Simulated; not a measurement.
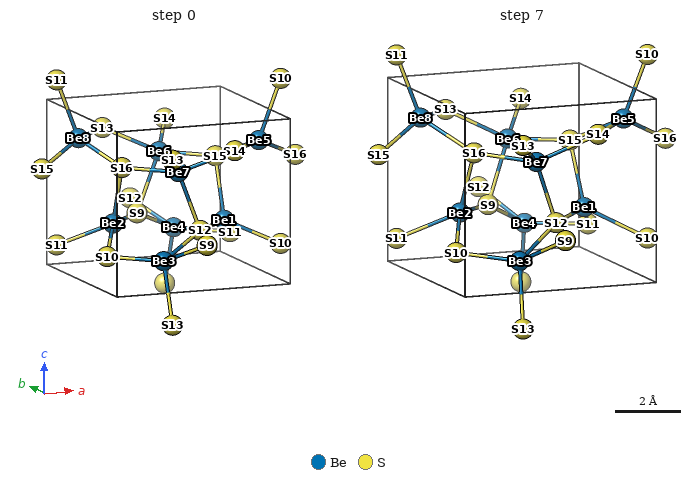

The structure of a crystal of BeS (a generated structure, set up in P-42_1c) (coarse preliminary run) before (left) and after (right) a relaxation, at one scale.

Style: ball-and-stick. Shown: the cell of the calculation, slightly off an axis.

The calculation used DFT PBE, scalar-relativistic, plane waves, PAW. Set-up: plane-wave cutoff 420 eV; k-point mesh 4 × 4 × 4; occupations gaussian; smearing width 0.1 eV; no spin polarisation; cell and atoms relaxed; force threshold 0.04 eV/Å; at most 70 steps.

What changed between the two?

The largest moves relative to the cell, 0.16 Å, are those of 8 atoms (Be1, Be2, Be3, Be4 and others). Be8 goes roughly along [−2 −2 3]. By element the largest moves are Be 0.16 Å, S 0.12 Å. The drawn cell changes as follows: a = b 5.821 → 6.428 Å (+10.4 %), c 5.231 → 5.815 Å (+11.2 %); the volume changes by +35.6 %. Near-neighbour distances that change, for instance: S10–S11 2.497 → 2.986 Å, S10–S16 2.866 → 3.241 Å, Be1–S10 1.905 → 2.204 Å, Be1–S11 1.905 → 2.132 Å. Among the angles between lasting bonds that change: Be1–S11–Be2 81.9° → 73.1°, S11–Be2–S16 120.4° → 128.2°, S9–Be2–S10 152.4° → 145.3°. The space group stays P-42_1c (No. 114). After 5 accepted moves (7 points after the start) the energy has fallen by 567 meV per atom. Largest force component: 3.2 eV/Å at the start, 0.009 eV/Å at the end. The pressure goes from 49.92 to 0.19 GPa. The line search rejected the trial step at point 4 of the run, counted from 0. The SCF was repeated once at an unchanged geometry on a basis and grid sized afresh for the cell, which shifted the energy by 1.8 meV per atom at most.

Time and hardware: the PBE cell relaxation behind this (16 atoms in its input) took 2.2 min on one thread of Arm Neoverse V1, with a peak memory of 0.47 GiB. Launch command: `dft run input.yaml --threads 1 --pin off --max-ram 2560MiB --backend cpu --events-out ev --progress --plain --runs-dir out`. The host was shared with other jobs. The program was a development build.
